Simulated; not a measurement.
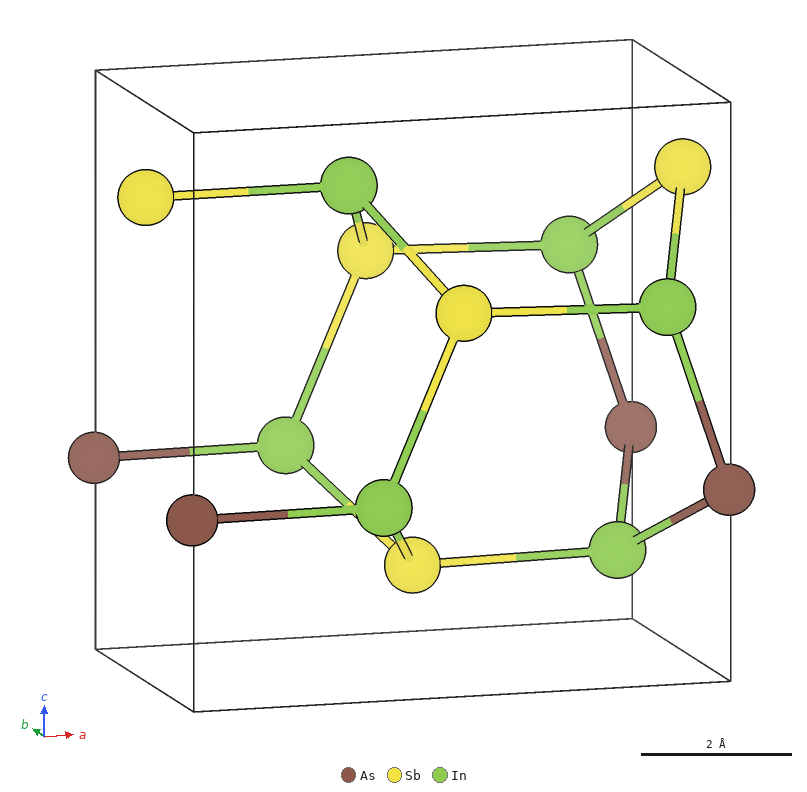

Ball-and-stick model, viewed slightly off an axis. Lines trace the edges of the conventional unit cell.

In₄Sb₃As, space group Pm (No. 6), a = 7.48 Å, b = 4.55 Å, c = 7.87 Å, α = 90.00°, β = 90.03°, γ = 90.00°.

Run with DFT, PBE with spin-orbit coupling, plane waves, PAW and these settings: plane-wave cutoff 420 eV, k-points about 0.23 Å⁻¹ apart, Fermi-Dirac smearing of 0.02 eV, no moments seeded, so the run stays non-magnetic, spinor wavefunctions.

Classify it as metallic or gapped, with the value.

A semiconductor at this level, with a gap of 0.07 eV, direct.

How far is the cell from zero pressure?

The computed pressure is 1.5 GPa (compressed: it would expand).

It goes back to a structure type filled with these elements by a generator (whether the compound takes this form wasn't checked). Earlier steps of the study, as a rule a relaxation of our own, may have changed the cell and positions, so they can lie some per cent off the listed ones. It was the input of a calculation with the program.

Run time: the run behind this (8 atoms in its input) took 2.6 min (wall time) on 4 threads of Intel Xeon Platinum 8488C (Sapphire Rapids), with a peak memory of 4 GiB. The host was shared, so the time is rough. The program was a development build.
